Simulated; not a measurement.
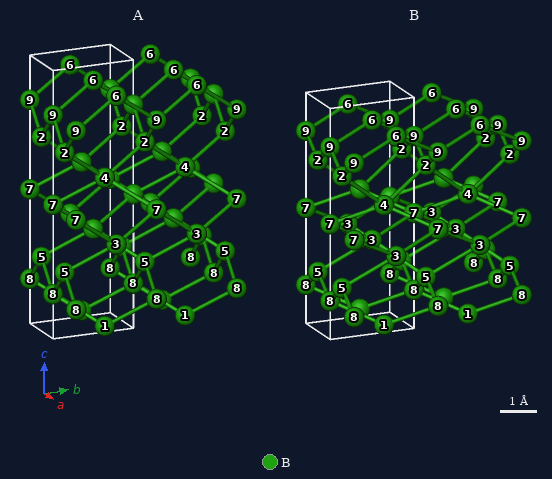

Two geometries of a crystal of B (a generated structure, set up in P6_222), drawn at one scale. One is the start of a relaxation, the other its converged end. The picture is a ball-and-stick view of the cell of the calculation, repeated 2 × 2 × 1 with one cell outlined, seen slightly off an axis.

Level of theory: DFT PBE, scalar-relativistic, plane waves, PAW. Set-up: plane-wave cutoff 420 eV; k-point mesh 12 × 12 × 6; occupations gaussian; smearing width 0.1 eV; no spin polarisation; cell and atoms relaxed; force threshold 0.01 eV/Å; at most 80 steps.

**Which of the two is the end point?**

Structure B is the relaxed one. The largest moves relative to the cell, 0.12 Å, are those of B1, B2, B3, B4, B5 and B6. B5 goes along −c. Cell: a = b 3.092 → 3.228 Å (+4.4 %), c 7.721 → 6.647 Å (−13.9 %). Volume −6.2 %. Among the contacts that change: B7–B8 2.574 → 2.216 Å, B1–B6 1.776 → 1.895 Å, B1–B8 1.764 → 1.726 Å. Bond angles that change, for instance: B8–B1–B8 122.4° → 138.5°, B1–B8–B5 81.3° → 71.8°, B6–B1–B6 121.1° → 116.9°. The space group stays P6_222 (No. 180). Over 8 accepted moves (10 points after the start) the energy falls by 31.2 meV per atom. The largest force component goes from 0.093 to 0.00041 eV/Å. Pressure: 0.00 GPa at the start and 0.00 GPa at the end. The SCF was repeated twice at an unchanged geometry on a basis and grid sized afresh for the cell, which shifted the energy by 0.6 meV per atom at most.

Cost: the PBE cell relaxation behind this (9 atoms in its input) needed 1.9 min of wall time on one thread of Arm Neoverse V2, with a peak memory of 0.36 GiB. The command was `dft run input.yaml --threads 1 --pin off --max-ram 2560MiB --backend cpu --events-out ev --progress --plain --runs-dir out`. The host was shared, so the time is rough. The program was a development build.
